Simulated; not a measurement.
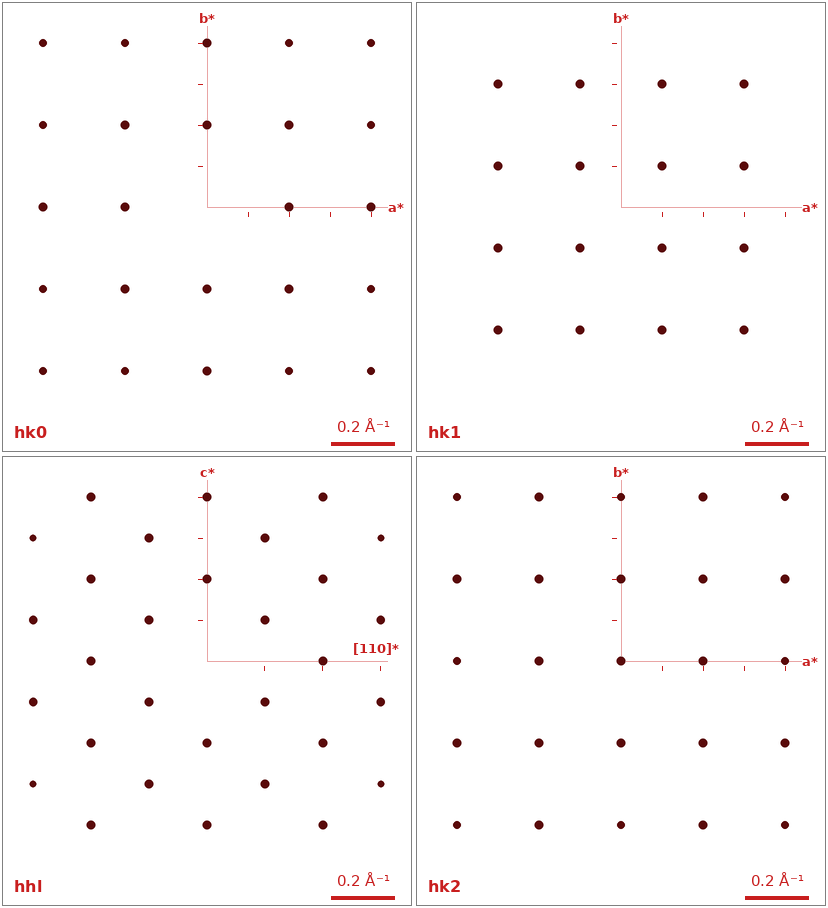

Simulated precession-type sections (X-rays; kinematic intensities, B = 0.5 Å²). The ticks mark integer indices of the conventional cell.

Q: Read the reciprocal cell and give the direct cell.

A: a* = 0.132, b* = 0.132, c* = 0.132 Å⁻¹; the cell is cubic with a = 7.60 Å.

Q: List the systematic absences.

A: Reflections are present only under these conditions. hkl: h + k = 2n, h + l = 2n; hk0: h = 2n, k = 2n; hhl: h + l = 2n; h00: h = 2n. The lattice is face-centred (F).

Q: Which space groups fit?

A: The intensities have Laue symmetry m-3m (the hk0 layer shows 4mm, hk1 shows 4mm). With these conditions the candidates are F432 (No. 209), F-43m (No. 216), Fm-3m (No. 225). Diffraction geometry alone does not choose among them; the structure has Fm-3m. The compound is ThB12. Structure: coordinates from a relaxation in a fixed cell with DFT PBE, scalar-relativistic, plane waves, PAW; the starting structure was generated, so it need not be a known form of this composition.

Cost: a run of the PBE relaxation behind this (13 atoms in its input) took 9.1 s on 8 threads (processor not recorded). The program was a development build.
